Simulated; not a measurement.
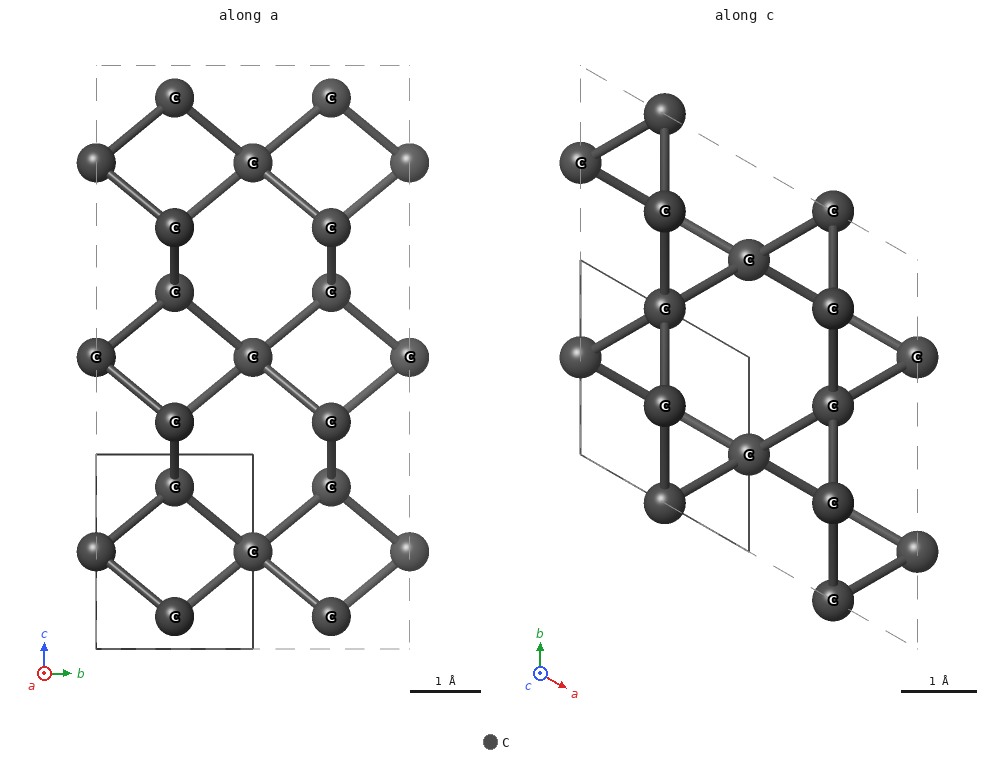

View along the a axis and along the c axis, drawn as a ball-and-stick model. The solid frame is a single conventional unit cell within a 2×2×3 block.

C, space group P6_222 (No. 180), a = 2.61 Å, b = 2.61 Å, c = 2.80 Å, α = 90.00°, β = 90.00°, γ = 120.00°.

Calculation details: DFT PBE, scalar-relativistic, plane waves, PAW; E_cut = 420 eV, a 12×12×10 mesh of k-points, Gaussian smearing of 0.02 eV, no spin polarisation.

> What is the electronic character?

A semiconductor at this level, with a gap of 1.94 eV, indirect; the smallest direct gap is 4.56 eV.

> What pressure does the calculation give for this cell?

The computed pressure is 0.0 GPa, close to zero.

Its origin is a structure type filled with this element by a generator (whether the element takes this form wasn't checked). Earlier steps of the study may have refined or changed the cell and positions. It was run through an electronic-structure code as a DFT input.

Time and hardware: the PBE single point behind this (3 atoms in its input) took 30 s (wall time) on one thread of Intel Xeon Platinum 8488C (Sapphire Rapids), with a peak memory of 0.35 GiB. The host was shared with other jobs. The program was a development build.
